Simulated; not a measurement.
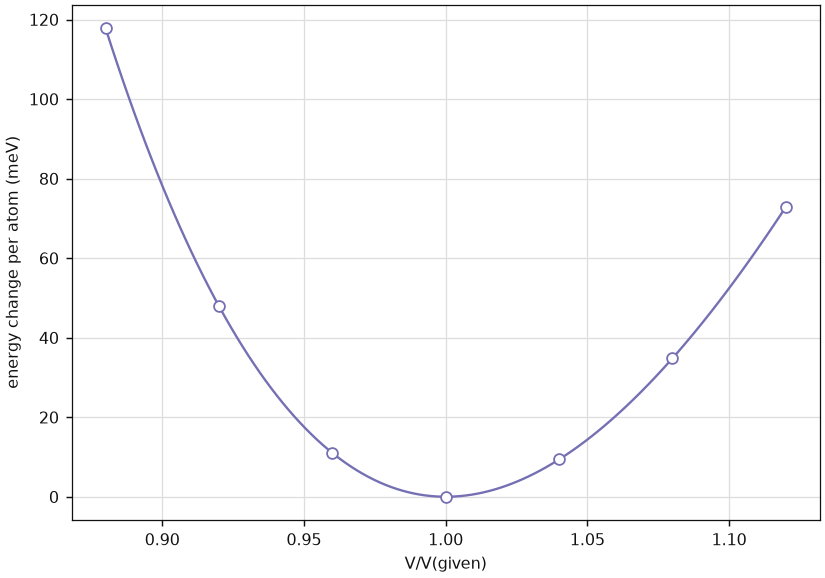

The plot gives the computed energy change per atom against V/V(given).

Method: plane-wave DFT, scalar-relativistic PAW made under PBE with cores redone for the functional, no dispersion; the given relaxed cell is scaled uniformly, energy at zero smearing counts from the unscaled cell, pressure at the given Fermi-Dirac smearing is positive in compression. Level: LDA, no spin polarisation.

Q: For which of these solids was it computed?
A. P, Fd-3m (No. 227), 19.0 Å³/atom
B. Cu, Im-3m (No. 229), 10.9 Å³/atom
C. Mn, P6/mmm (No. 191), 10.1 Å³/atom

A: B, Cu: energy change per atom from 0 meV to 118 meV, V0 10.93 Å³/atom, B0 186 GPa. The others give: P, energy change per atom from 0.00 meV to 60.69 meV, V0 19.18 Å³/atom, B0 53 GPa; Mn, energy change per atom from 0 meV to 180 meV, V0 10.1 Å³/atom, B0 325 GPa.

For Mn, limits of the calculation: held non-magnetic: a magnetic state may lie lower.

Timing: 21 timed runs behind this took 0.49 to 5 s of wall time each (median 1.3 s), on 2 threads of various AMD EPYC and Intel Xeon processors. The hosts were shared, so the times are rough. The program was a development build.
